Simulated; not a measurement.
Ca (Im-3m, No. 229): the geometry given to an electronic-structure calculation, possibly off equilibrium; the starting structure was generated, so it need not be a known form of this composition.

```cif
data_structure
_symmetry_space_group_name_H-M 'Im-3m'
_symmetry_Int_Tables_number 229
_cell_length_a 4.4590
_cell_length_b 4.4590
_cell_length_c 4.4590
_cell_angle_alpha 90.000
_cell_angle_beta 90.000
_cell_angle_gamma 90.000
_cell_volume 88.65
loop_
_atom_site_label
_atom_site_type_symbol
_atom_site_symmetry_multiplicity
_atom_site_Wyckoff_symbol
_atom_site_fract_x
_atom_site_fract_y
_atom_site_fract_z
_atom_site_occupancy
Ca1 Ca 2 a 0.00000 0.00000 0.00000 1
```

Question: What will a map of the projected electrostatic potential along [001] show? Computed as the sum of neutral-atom potentials (tabulated electron scattering factors, B = 0.3 Å²) projected along the beam and smoothed by 0.25 Å; brighter is more positive. The display is stretched by a gamma of 0.6; percentages refer to the linear signal.

Answer: The columns repeat on a square net with a repeat of 3.15 Å (plane group p4mm). All columns are alike (Ca). The shortest distance between visible columns is 3.15 Å in projection. Along the beam the structure repeats every 4.46 Å (by the cell; the image doesn't show it).

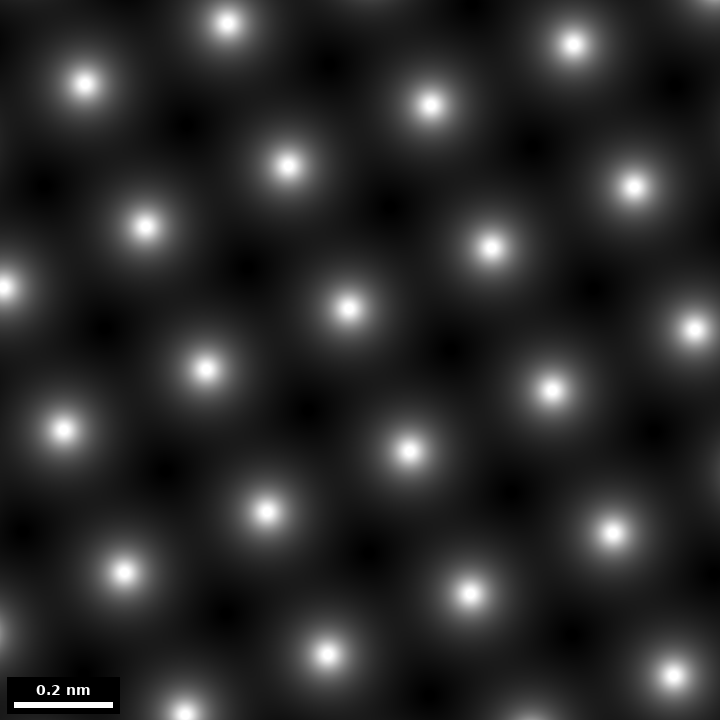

The simulated image.

Run time: the HSE06 single point behind this needed 2.1 min on 4 threads (processor not recorded). The program was a development build.
